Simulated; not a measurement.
Input

```
crystal:
  lattice:
    - [-3.0103725751, 3.0103725751, 8.3546217251]
    - [3.0103725751, -3.0103725751, 8.3546217251]
    - [3.0103725751, 3.0103725751, -8.3546217251]
  atoms:
    - { symbol: Bi, position: [0.3438920342, 0.3438920342, 0.0] }
    - { symbol: Bi, position: [0.75, 0.25, 0.5] }
    - { symbol: Bi, position: [0.6561079658, 0.6561079658, 0.0] }
    - { symbol: Bi, position: [0.25, 0.75, 0.5] }
    - { symbol: Se, position: [0.3084577521, 0.0, 0.3084577521] }
    - { symbol: Se, position: [0.1811431402, 0.1811431402, 0.0] }
    - { symbol: Se, position: [0.0, 0.3084577521, 0.3084577521] }
    - { symbol: Se, position: [0.6915422479, 0.0, 0.6915422479] }
    - { symbol: Se, position: [0.8188568598, 0.8188568598, 0.0] }
    - { symbol: Se, position: [0.0, 0.6915422479, 0.6915422479] }
kpoints:
  mp_grid: { grid: [6, 6, 6] }
  band_path:
    path:
      - [0.0, 0.0, 0.0]
      - [0.0, 0.0, 0.5]
      - [0.25, 0.25, 0.25]
      - [0.0, 0.5, 0.0]
      - [0.5, 0.5, -0.5]
      - [0.2824583863, 0.7175416137, -0.2824583863]
      - [-0.2824583863, 0.2824583863, 0.2824583863]
      - [-0.0649167726, 0.0649167726, 0.5]
      - [0.5, 0.5, -0.0649167726]
    npoints: 1
hamiltonian:
  xc: r2scan
  dispersion: rvv10
scf:
  occupations: { method: fermi_dirac, width: 0.03 }
  n_extra_bands: 6
output:
  forces: true
  stress: true
  eigenvalues: true
  write_density: true
  write_potential: true
  elf: true
  volumetric_format: npy
```

Run with:

```sh
dft run input.yaml --threads 4 --pin off --max-ram 4608MiB --backend cpu --events-out ev --progress --plain --runs-dir out
```

Below, planes, directions and counts refer to the conventional cell (a = 6.02 Å, b = 6.02 Å, c = 16.71 Å, α = 90.00°, β = 90.00°, γ = 90.00°).

Space group I4/mmm; a cell that goes back to a database of computed crystals (as listed there, or changed since), not necessarily the ambient phase; started from the K2Ga3-139 prototype, which need not be the ambient phase.

Theory: DFT, r2SCAN+rVV10, plane waves, PAW.

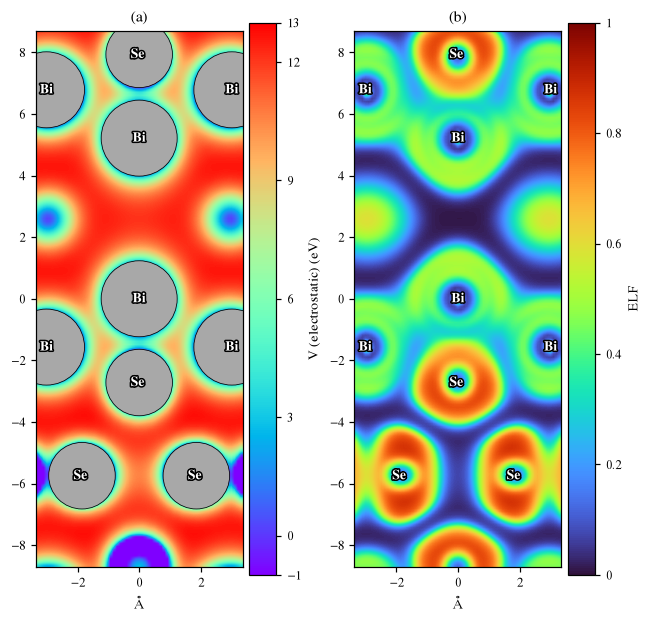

Bi$_{2}$Se$_{3}$. (a) electrostatic potential energy of an electron; (b) ELF on the (100) plane of the conventional cell. Grey discs cover the atomic cores in the potential map.

Core electrons are frozen (PAW), and the valence fields are smoothed inside the atomic spheres.

> Interpret the plot.

- The section cuts through Bi and Se sites.
- Bi–Se (2.72 Å): the ELF is about 0.45 at the midpoint.
- The ELF also peaks beside Se, away from the bonds: lone-pair regions.
- The features right at Bi lie inside the PAW spheres, where the map follows smoothed inner orbitals and isn't to be read closely.
- Outside the cores the potential energy rises away from the atoms and is highest about 1.9 Å from the nearest atoms; its zero is arbitrary.

The r2SCAN+rVV10 single point behind this (10 atoms in its input) took 74 s (wall time) on 4 threads of Arm Neoverse V1, with a peak memory of 3.5 GiB. The host was shared, so the time is rough. The program was a development build.
